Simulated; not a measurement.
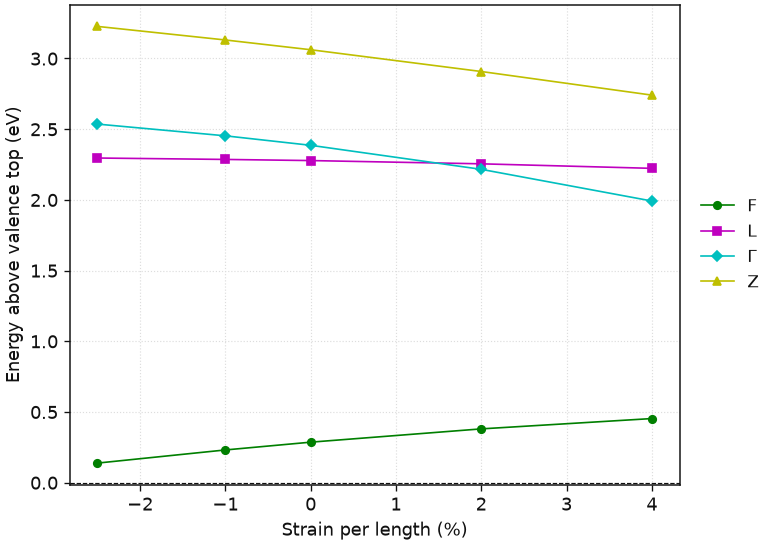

Lowest conduction level at each named k point, counted from the valence-band top at Γ. The names follow the standardised cell of this lattice; in reduced coordinates of the cell that was run, F is (0.5, 0, 0.5), L is (0.5, 0, 0) and Z is (0.5, 0.5, 0.5).

System: SrHfN2, space group R-3m, 4 atoms in the primitive cell, relaxed with r2SCAN; unstrained, a = 3.341 Å, c = 17.711 Å (hexagonal axes). All lengths are scaled by the strain listed, and the atoms are relaxed again with r2SCAN. Points keep the names and reduced coordinates of the unstrained primitive cell. PBE, built-in PAW set, no spin polarisation, no spin-orbit coupling, 8×8×8 k mesh, 420 eV cutoff, Fermi-Dirac smearing of 0.02 eV.

How does each level move from −2.5 % to +4 %?

Answer. F rises by 0.31 eV, L falls by 0.08 eV, Γ falls by 0.55 eV and Z falls by 0.49 eV.

Which of these conduction levels is lowest, and does that change?

Answer. The lowest is the one at F, over the whole range, so among these points the gap stays indirect.

How fast do the levels move with strain?

Answer. Straight lines through the points have slopes of +48 at F, −11 at L, −84 at Γ and −75 at Z (meV for each 1 % of strain). The points bend away from straight lines by up to 0.03 eV, so these are means over the range.

The values:
```
strain  F (eV)  L (eV)  Γ (eV)  Z (eV)
−2.5 %    0.14    2.30    2.54    3.23
  −1 %    0.23    2.29    2.45    3.13
   0 %    0.29    2.28    2.39    3.06
  +2 %    0.38    2.25    2.22    2.91
  +4 %    0.45    2.22    1.99    2.74
```

Spin-orbit coupling is left out, which matters for Hf. LDA, GGA and most meta-GGA functionals understate gaps. The cell was built by a generator and needn't be a form met in nature.

Time and hardware: 5 timed runs behind this (PBE single point; inputs of 4 atoms) took 2.3 to 9.7 s of wall time each (median 4.3 s), on 2 to 4 threads of Arm Neoverse V1 or Intel Xeon at 2.5 GHz (Skylake/Cascade Lake), where recorded. Launch command of the longest: `dft run input.yaml --threads 2 --pin off --max-ram 2211MiB --backend cpu --events-out ev --progress --plain --runs-dir out`. Some hosts were shared, and the program was a development build.
